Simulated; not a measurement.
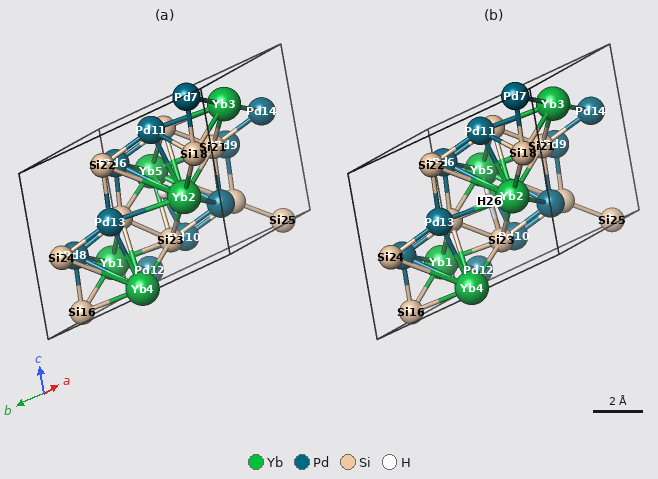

The structure of a defect cell of composition Yb5Si10HPd10 before (left) and after (right) a relaxation, at one scale.

Style: ball-and-stick. Shown: the cell of the calculation (origin shifted), from a free direction.

Atoms near the defect were shaken at random by about 0.05 Å in each direction, so part of the fall in energy undoes that.

Theory: DFT PBE, scalar-relativistic, plane waves, PAW. Settings: plane-wave cutoff 420 eV; k-point mesh 3 × 3 × 3; occupations gaussian; smearing width 0.05 eV; no spin polarisation; atoms relaxed in a fixed cell; force threshold 0.03 eV/Å; at most 40 steps.

Q: Summarise the run.

A: Over 5 accepted moves (6 points after the start) the energy falls by 0.319 eV per cell of the calculation. The largest force component goes from 0.79 to 0.0033 eV/Å. The line search rejected the trial step at point 4 of the run, counted from 0. The largest move is that of the H atom, 0.44 Å along [0 1 −1]. By element the largest moves are H 0.44 Å, Si 0.12 Å, Yb 0.12 Å, Pd 0.06 Å. The cell doesn't change. Some distances before and after: H–Si 2.136 → 1.797 Å, H–Si 2.083 → 1.794 Å, H–Yb 2.051 → 2.258 Å, Si–Yb 3.284 → 3.132 Å. Among the angles between lasting bonds that change: Yb–H–Yb 162.5° → 138.1°.

Limits of the set-up: the periodic images lie only 8.3 Å apart, so the values are limited by the cell's size; 4f states are treated without a Hubbard U.

Timing: the PBE relaxation behind this (26 atoms in its input) took 3.3 min of wall time on 8 threads of Arm Neoverse V2, with a peak memory of 3.8 GiB. The command was `dft run input.yaml --threads 8 --pin off --max-ram 14336MiB --backend cpu --events-out ev --progress --plain --runs-dir out`. The host was shared, and the program was a development build.
